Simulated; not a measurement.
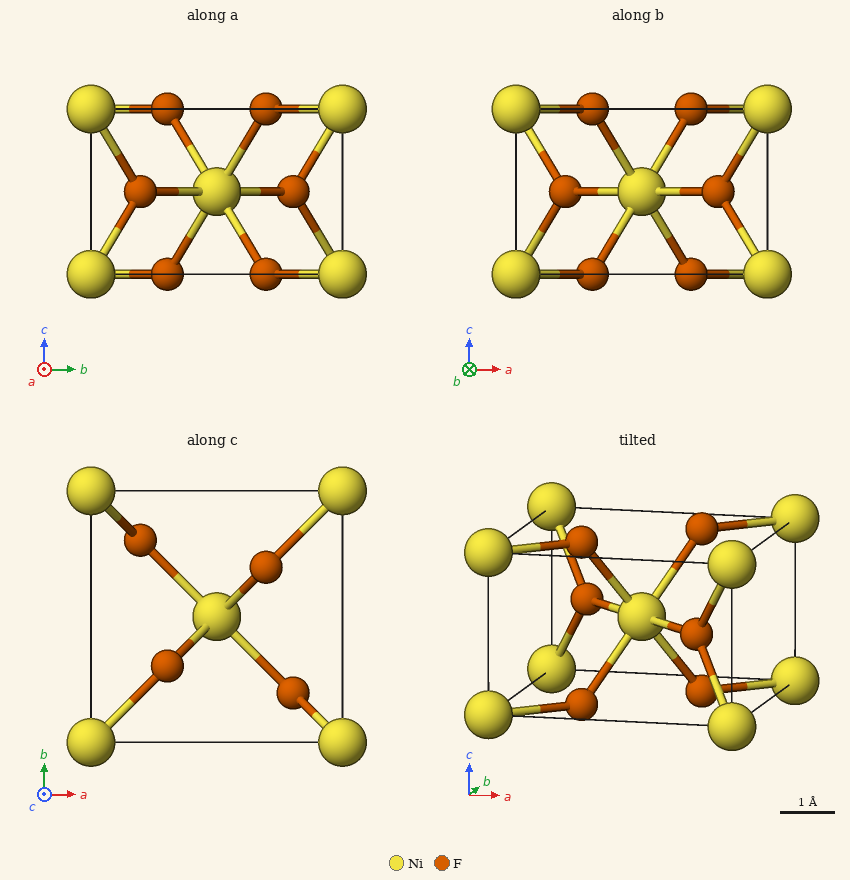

An orthographic ball-and-stick view of the structure, along the a axis, along the b axis, along the c axis and slightly off an axis. Thin lines show the conventional unit cell, with boundary atoms drawn in all their periodic places.

Lattice parameters: a = 4.736 Å, b = 4.736 Å, c = 3.111 Å, α = 90.00°, β = 90.00°, γ = 90.00°. Put a along x and b in the xy plane.

Question: Convert the drawing into a POSCAR file, with free fractional coordinates to two decimals.

Answer:
```
Ni F
1.0
     4.736    0.000    0.000
     0.000    4.736    0.000
     0.000    0.000    3.111
Ni F
2 4
Direct
  0.00 0.00 0.00
  0.50 0.50 0.50
  0.30 0.30 0.00
  0.70 0.70 0.00
  0.80 0.20 0.50
  0.20 0.80 0.50
```

Provenance: a generated cell, made by putting these elements into a known structure type (the compound may or may not exist in this form). The picture shows the end point of a geometry optimisation with DFT, PAW plane waves, PBE+U.

Cost: the run behind this (6 atoms in its input) took 6.1 min on 2 threads (processor not recorded). Command: `dft run input.yaml --threads 2 --pin off --max-ram 4096MiB --backend cpu --events-out ev --progress --plain --runs-dir out`. The program was a development build.
